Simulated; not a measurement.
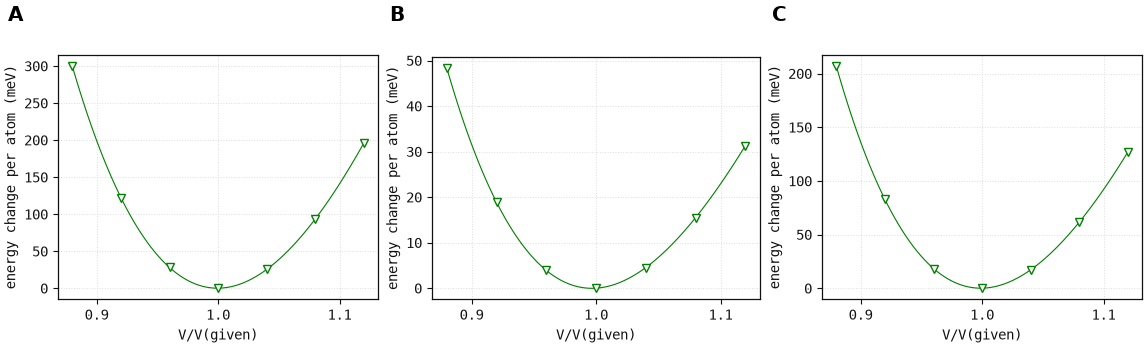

Each panel shows the energy change per atom against V/V(given) for one of these solids: Pt, Im-3m (No. 229), 16.1 Å³/atom; Re, P6_3/mmc (No. 194), 15.1 Å³/atom; Zn, P6/mmm (No. 191), 16.4 Å³/atom.

How it was computed, with an electronic-structure code: plane-wave DFT, scalar-relativistic PAW made under PBE with cores redone for the functional, no dispersion; the given relaxed cell is scaled uniformly, energy at zero smearing counts from the unscaled cell, pressure at the given Fermi-Dirac smearing is positive in compression. Level: RPBE, no spin polarisation.

Question: Match the panels to the solids.

Answer: A is Re (energy change per atom from 0 meV to 300 meV, V0 15.11 Å³/atom, B0 352 GPa); B is Zn (energy change per atom from 0.00 meV to 48.42 meV, V0 16.31 Å³/atom, B0 52.4 GPa); C is Pt (energy change per atom from 0 meV to 207 meV, V0 16.12 Å³/atom, B0 220 GPa).

Run times: 21 timed runs behind this (RPBE equation of state) took 0.6 to 4.1 s of wall time each (median 1.5 s), on 2 to 4 threads (processor not recorded). The program was a development build.
